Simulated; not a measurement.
Given this structure, the geometry relaxed with DFT PBE, scalar-relativistic, plane waves, PAW; the starting structure was generated, so it need not be a known form of this composition, written in its standard cell:

```xyz
5
Lattice="5.3816 0.0000 0.0000 -2.6908 4.6606 0.0000 0.0000 0.0000 2.9540" Properties=species:S:1:pos:R:3 pbc="T T T"
Hf    0.9381    1.6249    1.4770
Hf    3.5053    0.0000    1.4770
Hf   -1.7527    3.0357    1.4770
N     0.0000    3.1071    0.0000
N     2.6908    1.5535    0.0000
```

> Predict the [210] zone-axis pattern (200 kV, kinematic, B = 0.5 Å²).

The spots form a rectangular net whose two shortest vectors correspond to d = 2.95 Å and 2.69 Å, 90.0° apart. They are 0 0 1 and 1 -2 0. The pattern has symmetry 2mm. No reflection of this zone is absent.

Strongest reflections with d > 0.88 Å, one of each family (|F|² from tabulated Gaussian fits of the electron scattering factors, times a small damping for the curvature of the Ewald sphere):

```json
{"hkl": "1 -2 0", "d (Å)": "2.691", "I (strongest = 100)": "100"}
{"hkl": "0 0 1", "d (Å)": "2.954", "I (strongest = 100)": "98"}
{"hkl": "1 -2 1", "d (Å)": "1.989", "I (strongest = 100)": "81"}
{"hkl": "0 0 2", "d (Å)": "1.477", "I (strongest = 100)": "51"}
{"hkl": "2 -4 1", "d (Å)": "1.224", "I (strongest = 100)": "28"}
{"hkl": "2 -4 0", "d (Å)": "1.345", "I (strongest = 100)": "26"}
```

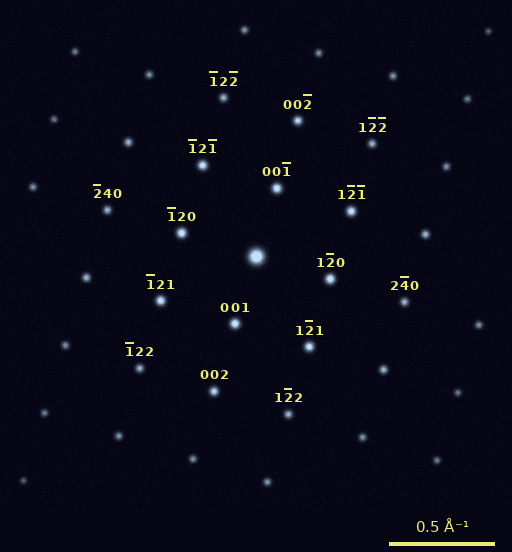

Calculated pattern, seen from the source side with [210] pointing towards the source.

Timing: the PBE cell relaxation behind this (5 atoms in its input) took 2.7 min on one thread of Intel Xeon 6975P-C (Granite Rapids), with a peak memory of 0.79 GiB. Launch command: `dft run input.yaml --threads 1 --pin off --max-ram 2560MiB --backend cpu --events-out ev --progress --plain --runs-dir out`. The host was shared, so the time is rough. The program was a development build.
